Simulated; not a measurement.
# Calculations on Si$_{96}$C$_{95}$

**1. Relaxation**

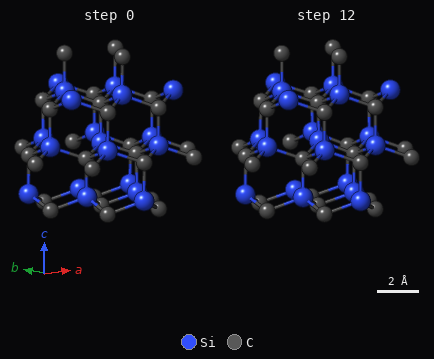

The structure of a defect cell of composition Si96C95 (cell charge +1) before (left) and after (right) a relaxation, at one scale.

Style: ball-and-stick. Shown: the atoms within 5.0 Å of the atom that moves most (axes of the cell of the calculation), from a free direction.

The calculation used DFT, PBEsol, PAW, plane waves. (plane-wave cutoff 420 eV; k-point mesh 1 × 1 × 1; mesh shifted by (0.25, 0.25, 0.25); collinear spin; atoms relaxed in a fixed cell; force threshold 0.03 eV/Å; at most 80 steps)

**Describe what moved and what it gained.**

A Si atom moves most: 0.12 Å roughly along [1 0 2]. By element the largest moves are Si 0.12 Å, C 0.10 Å. The cell doesn't change. Some distances before and after: C–Si 1.912 → 1.859 Å, C–Si 1.877 → 1.923 Å, C–Si 1.930 → 1.885 Å, C–Si 1.856 → 1.894 Å. Bond angles that change, for instance: Si–C–Si 106.4° → 112.8°, Si–C–Si 112.9° → 108.8°, C–Si–C 111.4° → 107.4°. Over 9 accepted moves (12 points after the start) the energy falls by 2.618 eV per cell of the calculation. The largest force component goes from 2 to 0.027 eV/Å. The line search rejected the trial steps at points 3, 9 of the run, counted from 0. 1 step only repeated the SCF at the same geometry.

Limits of the set-up: the cell is charged, on a uniform background, and energies carry no finite-size correction.

**2. Relaxation**

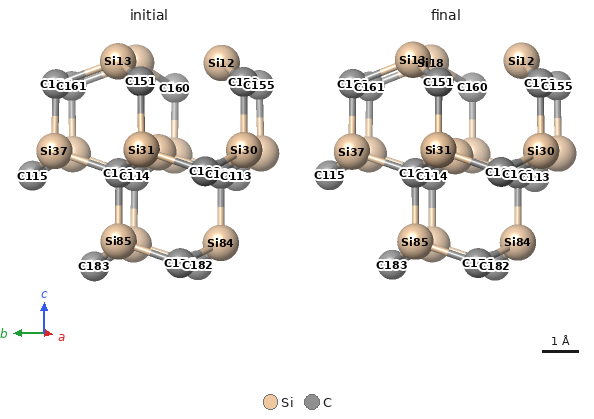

The structure of a defect cell of composition Si96C95 (cell charge +2) before (left) and after (right) a relaxation, at one scale.

A ball-and-stick model of the atoms within 4.2 Å of the atom that moves most (axes of the cell of the calculation), seen from a free direction.

The calculation used DFT, PBEsol, PAW, plane waves. Set-up: plane-wave cutoff 420 eV; k-point mesh 1 × 1 × 1; mesh shifted by (0.25, 0.25, 0.25); collinear spin; atoms relaxed in a fixed cell; force threshold 0.03 eV/Å; at most 80 steps.

Question: What changed between the two?

Answer: After 3 accepted moves (4 points after the start) the energy has fallen by 2.926 eV per cell of the calculation. The largest force component goes from 2 to 0.025 eV/Å. 1 step only repeated the SCF at the same geometry. The largest moves, 0.11 Å, are those of Si atoms. By element the largest moves are Si 0.11 Å, C 0.06 Å. The cell doesn't change. Near-neighbour distances that change, for instance: C–Si 1.937 → 1.849 Å, C–Si 1.808 → 1.879 Å, C–Si 1.920 → 1.878 Å, C–Si 1.888 → 1.851 Å. Among the angles between lasting bonds that change: Si–C–Si 110.6° → 105.5°, Si–C–Si 109.5° → 105.6°, C–Si–C 109.4° → 112.9°. The program noted that the starting moments weren't kept.

Limits of the set-up: the cell is charged, on a uniform background, and energies carry no finite-size correction.

**3. Defect**

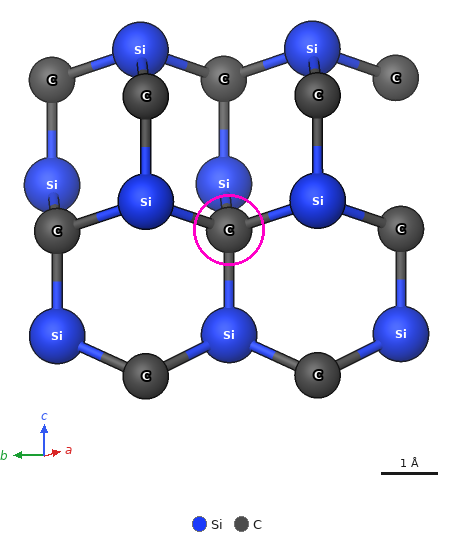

Perfect SiC. The picture is a ball-and-stick view of the atoms within 4.6 Å of one point, in a slice 3.4 Å thick across the line of sight, seen from a free direction.

Method: DFT, PBEsol, PAW, plane waves. (plane-wave cutoff 420 eV; k-point mesh 1 × 1 × 1; mesh shifted by (0.25, 0.25, 0.25); collinear spin) Fermi-Dirac smearing of 0.01 eV. A uniform background neutralises the charged cell. The axes drawn are those of the host's conventional cell.

A carbon atom is taken out (a vacancy) at the ringed place, in charge state +1. The supercell has 192 sites, and the atoms are relaxed at the host's cell.

How do the neighbours respond?

Around the empty C site the host had 4 Si at 1.88 to 1.89 Å; after relaxation the nearest atoms are 4 Si at 1.89 to 1.95 Å. Of the host's atoms, a silicon atom moves furthest from its site, by 0.10 Å. The cell's net moment is 1.00 μB.

The relaxed defect, seen from the same direction:

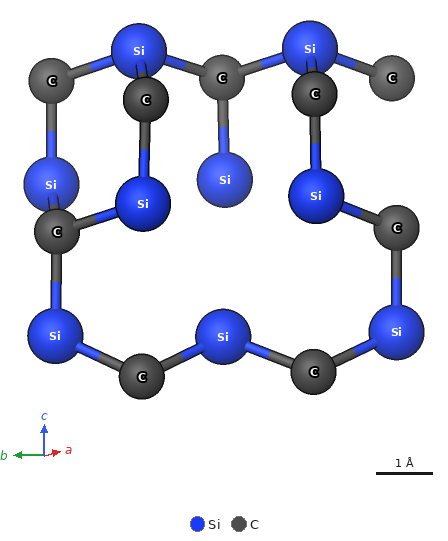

Limits of the set-up: the cell is charged, on a uniform background, and energies carry no finite-size correction.

Timing: of two timed runs behind this (inputs of 191 atoms), the shorter took 22 s of wall time and the longer 57 s, on one NVIDIA GB300 GPU, with 32 threads of Arm Neoverse V2. For example: PBEsol relaxation, 22 s. Launch command: `dft run in.yaml --threads 32 --pin off --max-ram 171000MiB --runs-dir r --events-out ev --progress --plain --backend cuda --devices 0,`. The machines were shared, and the program was a development build.
